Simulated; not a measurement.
**A series of single points on MgO**

System: MgO (F-43m, 2 atoms in the cell).
Method: DFT PBE, scalar-relativistic, plane waves, PAW, no spin polarisation.

The 6 runs differ only in the geometry, by an even scaling of the cell at fixed fractional positions. The structure was made by a generator, so it may or may not be a known phase.

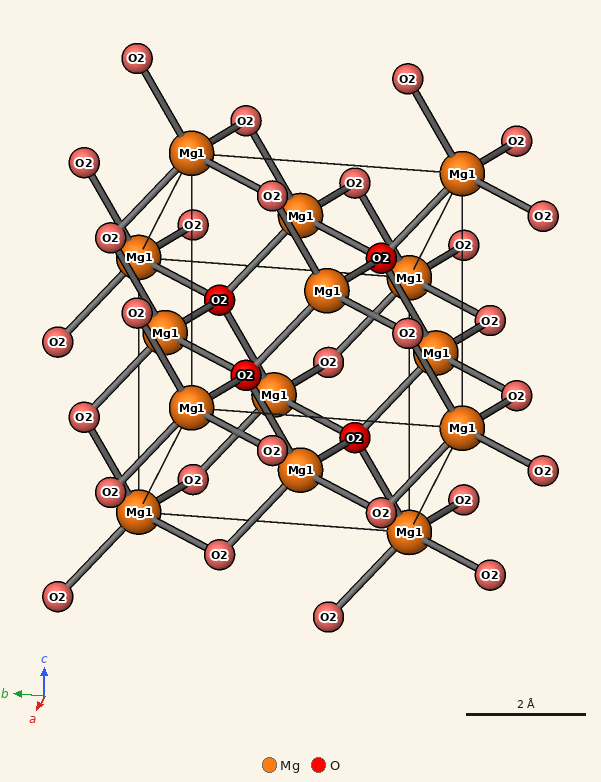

Figure 1. The structure of run 4 (ball-and-stick view of the cell 4 times as large as that of the calculation, set on its symmetry axes, seen at an oblique angle; neighbours outside the cell are drawn fainter; atoms are numbered from 1 in the order of the input).

**Input of run 4**
```yaml
crystal:
  lattice:
    - [0.0, 2.3290500577, 2.3290500577]
    - [2.3290500577, 0.0, 2.3290500577]
    - [2.3290500577, 2.3290500577, 0.0]
  atoms:
    - { symbol: Mg, position: [0.0, 0.0, 0.0] }
    - { symbol: O, position: [0.25, 0.25, 0.25] }
basis:
  ecutwfc: 420
kpoints:
  mp_grid: { grid: [8, 8, 8] }
hamiltonian:
  xc: pbe
scf:
  occupations: { method: gaussian, width: 0.02 }
output:
  forces: true
  stress: true
  eigenvalues: true
```

Command:
```bash
dft run input.yaml --threads 1 --pin off --max-ram 2048MiB --backend cpu --events-out ev --progress --plain --runs-dir out
```

Run 3 differs from it as follows:
```diff
-    - [0.0, 2.3290500577, 2.3290500577]
-    - [2.3290500577, 0.0, 2.3290500577]
-    - [2.3290500577, 2.3290500577, 0.0]
+    - [0.0, 2.2829180717, 2.2829180717]
+    - [2.2829180717, 0.0, 2.2829180717]
+    - [2.2829180717, 2.2829180717, 0.0]
```

**Results, with one run withheld**

| run | volume per atom (Å³) | free energy per atom, from the lowest run given (meV) | pressure (GPa) | gap on the mesh (eV) |
| --- | --- | --- | --- | --- |
| 1 | 10.794 | 74.18 | 18.89 | 4.23 |
| 2 | 11.530 | 13.77 | 8.00 | 3.83 |
| 3 | 11.898 | ? | ? | ? |
| 4 | 12.634 | 0.00 | −3.18 | 3.32 |
| 5 | 13.002 | 10.53 | −5.92 | 3.17 |
| 6 | 13.492 | 33.55 | −8.98 | 2.98 |

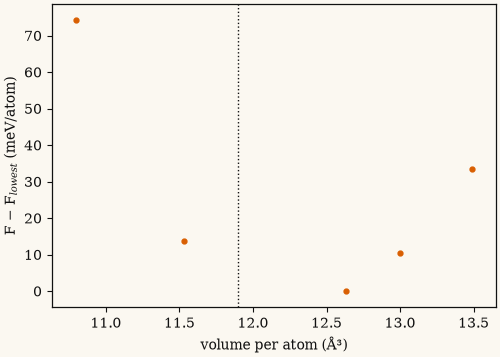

Figure 2. Free energy per atom of the runs given; the dotted line marks run 3.

Estimate the energy of run 3 from the others.

A cubic polynomial in V^(−2/3) (the Birch–Murnaghan form), fitted to the 5 runs given, misses them by at most 0.01 meV per atom. With x = V^(−2/3) − 0.18847 Å⁻², it reads F = −3.6747 + 258.49 x + 2.7862e+05 x² − 33949 x³ (meV per atom). At run 3 it gives 0.43 meV per atom, and the run itself gives 0.41. The slope of the fit gives a pressure −dF/dV of 3.71 GPa there, and the run prints 3.70 GPa. The fit has its minimum at 12.267 Å³ per atom, where V d²F/dV² gives 114 GPa: the bulk modulus at this level, since symmetry fixes the shape and the positions. The gap on the mesh goes, without turning, from 4.23 eV in run 1 to 2.98 eV in run 6; run 3 has 3.65 eV. These are gaps of this functional on this mesh, which can miss the band edges; they aren't the measured gap.

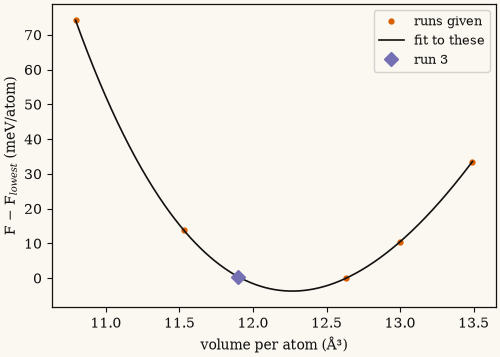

Figure 3. The fit and the withheld run.

**Output, shortened to warnings, some set-up lines, iterations and results (run 3)**
```
Basis set: ecut = 420 eV, 459 PW (Γ), exchange–correlation on 48×48×48 points (8 copies of the dense FFT grid, shifted against one another)
Symmetry: 24 space group operations
k-points: 29 of 512 (time reversal used)
Initial density: superposition of atomic densities (neutral atoms: chi_scale 0, normalization atom), corrected by the library's trained network
[...]
SCF iter   1: F=—  HF=-2493.928734 eV  |F-HF|=—  |Δ(HF+E_count)|=         —  Δρ=1.34e-3  dr2=3.78e-4  ethr=1.77e-3  ⟨swp⟩=6.1  Hψ=2123  notcnv=0
SCF iter   2: F=—  HF=-2493.929235 eV  |F-HF|=—  |Δ(HF+E_count)|=   5.01e-4  Δρ=5.68e-4  dr2=6.80e-5  ethr=2.36e-6  ⟨swp⟩=2.9  Hψ=897  notcnv=0
SCF iter   3: F=—  HF=-2493.929277 eV  |F-HF|=—  |Δ(HF+E_count)|=   4.21e-5  Δρ=1.58e-4  dr2=3.54e-6  ethr=4.25e-7  ⟨swp⟩=2.2  Hψ=662  notcnv=0
SCF iter   4: F=—  HF=-2493.929279 eV  |F-HF|=—  |Δ(HF+E_count)|=   1.35e-6  Δρ=4.99e-5  dr2=3.00e-7  ethr=2.21e-8  ⟨swp⟩=2.2  Hψ=550  notcnv=0
SCF iter   5: F=-2493.929279 eV  HF=-2493.929279 eV  |F-HF|=1.67e-9  |Δ(HF+E_count)|=   3.63e-7  Δρ=3.24e-6  dr2=1.30e-9  ethr=1.87e-9  ⟨swp⟩=2.0  Hψ=576  notcnv=0
SCF iter   6: F=-2493.929279 eV  HF=-2493.929279 eV  |F-HF|=3.37e-11  |Δ(HF+E_count)|=  7.49e-10  Δρ=5.31e-7  dr2=3.35e-11  ethr=8.13e-12  ⟨swp⟩=1.9  Hψ=1063  notcnv=0
SCF 1 converged in 6 iterations: F = -2493.929279 eV  dr2 = 3.35e-11
SCF converged after 6 iterations
Free energy (F): -2493.929279 eV
Harris-Foulkes:  -2493.929279 eV  (|F-HF|=3.37e-11)
Internal energy: -2493.929279 eV  (E = F + TS)
E sigma→0 (E₀):  -2493.929279 eV
Fermi energy:    6.496785 eV
--- Per-component energies (eV) ---
  E_band       = -335.370311
  E_kinetic    = 254.235246
  E_local      = -1866.949164  (includes V_loc(G=0)·N_el)
  E_nonlocal   = 143.081518
  E_hartree    = 665.089244
  E_xc         = -104.553026
  E_vxc        = -133.879741  (∫ρ·V_xc dr)
  E_paw        = -449.831639  (= ΣΔE_a)
  E_vpaw       = -62.039340  (= ΣTr[D̂ρ^β])
  E_aug_tail   = 0.002486  (compensation charges beyond the density's cutoff)
  E_ewald      = -1135.003945
  E_smearing   = -0.000000  (= −TS)
  E_closure    = -0.000000  (closes the sum)
  Σ components = -2493.929279   (vs F -2493.929279, Δ=0.00e0)
--- Forces (eV/Å), atoms counted from 1 ---
  atom   1  Mg     0.00000000    -0.00000000     0.00000000
  atom   2  O     -0.00000000     0.00000000     0.00000000
  max |Σ_I F_I| component: 2.45e-16 eV/Å
--- Stress (GPa, compression-positive) ---
        3.697304      -0.000000      -0.000000
       -0.000000       3.697304       0.000000
       -0.000000       0.000000       3.697304
  P = ⅓ Tr σ = 3.6973 GPa (36.973 kbar)
```

Cost: 6 timed runs behind this (PBE single point; inputs of 2 atoms) needed 0.98 to 1 s of wall time each (median 1 s), on one thread of Arm Neoverse V1. The hosts were shared, and the program was a development build.
